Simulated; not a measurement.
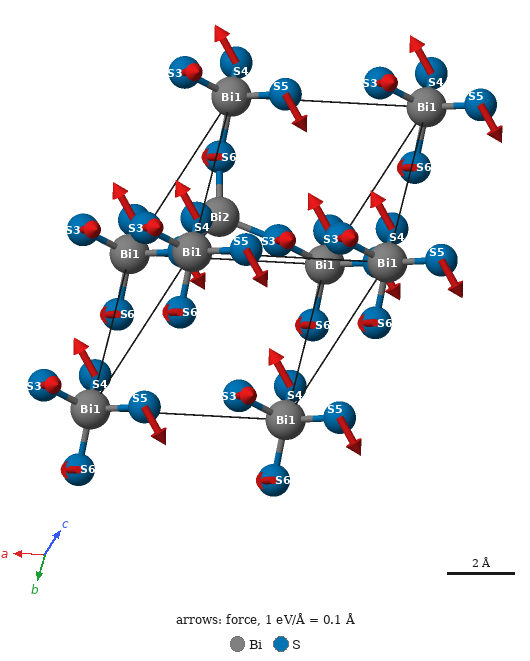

Starting geometry of solid BiS$_{2}$ (built on the SiO2-122 type type) with the computed forces as red arrows. Style: ball-and-stick. Shown: the cell of the calculation, from a free direction.

Computed with DFT, PBEsol, plane waves, PAW. (plane-wave cutoff 420 eV; k-point mesh 6 × 6 × 6; occupations fermi dirac; smearing width 0.03 eV; no spin polarisation; cell and atoms relaxed; force threshold 0.01 eV/Å; at most 120 steps)

Q: What follows when this structure is relaxed?

A: It isn't relaxed: the largest force vector, on S atoms, is 13.37 eV/Å. The atoms end up moving mostly along the starting forces (cosine between the two patterns 1.00). The energy falls by 6862 meV per atom in 26 accepted moves (30 points after the start). Largest force component: 13 eV/Å at the start, 0.0011 eV/Å at the end. Pressure: 129.07 GPa at the start and 0.01 GPa at the end. The line search rejected the trial steps at points 16, 21 of the run, counted from 0. The SCF was repeated twice at an unchanged geometry on a basis and grid sized afresh for the cell, which shifted the energy by 17.1 meV per atom at most. The largest moves relative to the cell, 1.27 Å, are those of S3, S4, S5 and S6. S3 goes along [0 1 1]. Bi stays in place. The volume changes by −5.8 %, with a = b = c 5.997 → 5.766 Å (−3.9 %), α 121.4° → 102.8°, β 121.4° → 102.8°, γ 87.6° → 123.8°. Among the contacts that change: S3–S6 4.689 → 2.734 Å, Bi1–S3 4.278 → 3.170 Å, Bi1–S3 (another image) 1.910 → 2.747 Å. Bond angles that change, for instance: Bi1–S3–Bi2 145.4° → 88.8°, S3–Bi1–S6 110.9° → 151.4°, S3–Bi1–S4 108.7° → 93.5°. The space group stays I-42d (No. 122).

The PBEsol relaxation behind this (6 atoms in its input) needed 3.3 min of wall time on 2 threads of Intel Xeon at 2.7 GHz, with a peak memory of 0.51 GiB. Command: `dft run input.yaml --threads 2 --pin off --max-ram 2211MiB --backend cpu --events-out ev --progress --plain --runs-dir out`. The host was shared with other jobs. The program was a development build.
